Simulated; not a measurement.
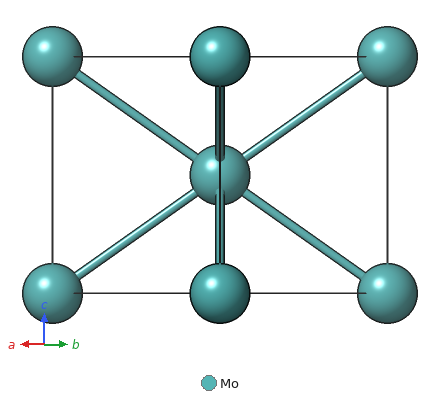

Mo (Im-3m, No. 229): the end point of a relaxation with DFT r2SCAN, scalar-relativistic, plane waves, PAW; the starting structure was generated, so it need not be a known form of this composition.

```
Mo
1.0
     3.15092    0.00000    0.00000
     0.00000    3.15092    0.00000
     0.00000    0.00000    3.15092
Mo
2
Cartesian
  0.0000 0.0000 0.0000
  1.5755 1.5755 1.5755
```

Question: What will a projected-potential map along [110] show? Computed as the sum of neutral-atom potentials (tabulated electron scattering factors, B = 0.5 Å²) projected along the beam and smoothed by 0.25 Å; brighter is more positive. The display is stretched by a gamma of 0.6; percentages refer to the linear signal.

Answer: The columns repeat on a rectangular net of 1.58 × 2.23 Å (plane group p2mm). All columns are alike (Mo). The shortest distance between visible columns is 1.58 Å in projection. Along the beam the structure repeats every 4.46 Å (by the cell; the image doesn't show it).

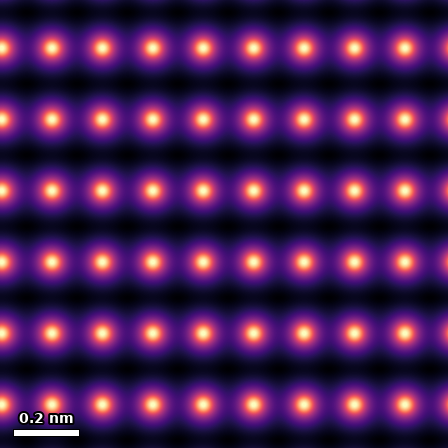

The simulated image.

Question: What mean inner potential do neutral atoms give for this crystal?

Answer: About 31 V (the sum of the forward scattering factors over the cell volume; bonding usually lowers the true value).

Run time: the r2SCAN cell relaxation behind this took 45 s on one thread (processor not recorded). The program was a development build.
